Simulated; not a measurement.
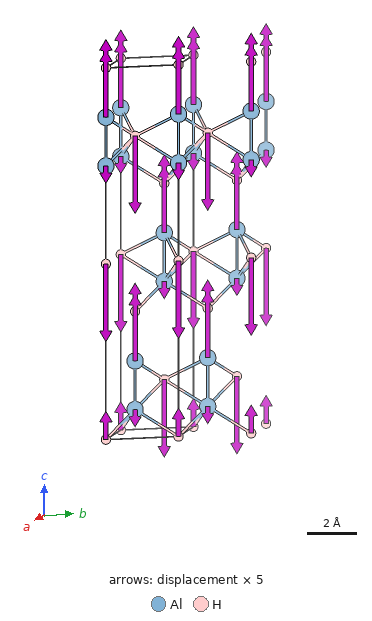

This is a relaxation of crystalline AlH (a generated structure, set up in R3m) (coarse preliminary run). The starting structure is drawn; purple arrows show the displacements (the part carried along by the change of the cell is left out), 5 times their true length.

The picture is a ball-and-stick view of the conventional cell (3 times the calculation's cell), repeated 1 × 2 × 1 with one cell outlined, seen slightly off an axis. Lengths and directions refer to the drawn axes.

These are results of DFT PBE, scalar-relativistic, plane waves, PAW, not measurements. Settings: plane-wave cutoff 420 eV; k-point mesh 6 × 6 × 6; occupations gaussian; smearing width 0.1 eV; no spin polarisation; cell and atoms relaxed; force threshold 0.04 eV/Å; at most 70 steps.

> Describe the change and its energy.

The largest move relative to the cell is that of an H atom, 0.65 Å along −c. Largest moves by element: H 0.65 Å, Al 0.55 Å. Cell: a = b 3.134 → 3.098 Å (−1.2 %), c 15.309 → 15.885 Å (+3.8 %). Volume +1.3 %. Near-neighbour distances that change, for instance: Al–Al 2.001 → 2.780 Å, Al–H 2.037 → 2.813 Å, Al–H 2.037 → 1.799 Å, Al–H 2.100 → 1.889 Å. Near contacts open: Al–Al (2.00 → 2.78 Å). The space group stays R3m (No. 160). Over 6 accepted moves (7 points after the start) the energy falls by 616 meV per atom. The largest force component goes from 8.6 to 0.0087 eV/Å. Pressure: 16.38 GPa at the start and −0.03 GPa at the end. At 1 point the geometry stayed and the basis and grid were re-selected for the new cell (energy shift of 0.2 meV per atom at most each time).

The PBE cell relaxation behind this (4 atoms in its input) took 13 s on one thread of Arm Neoverse V1, with a peak memory of 0.29 GiB. The command was `dft run input.yaml --threads 1 --pin off --max-ram 2560MiB --backend cpu --events-out ev --progress --plain --runs-dir out`. The host was shared, and the program was a development build.
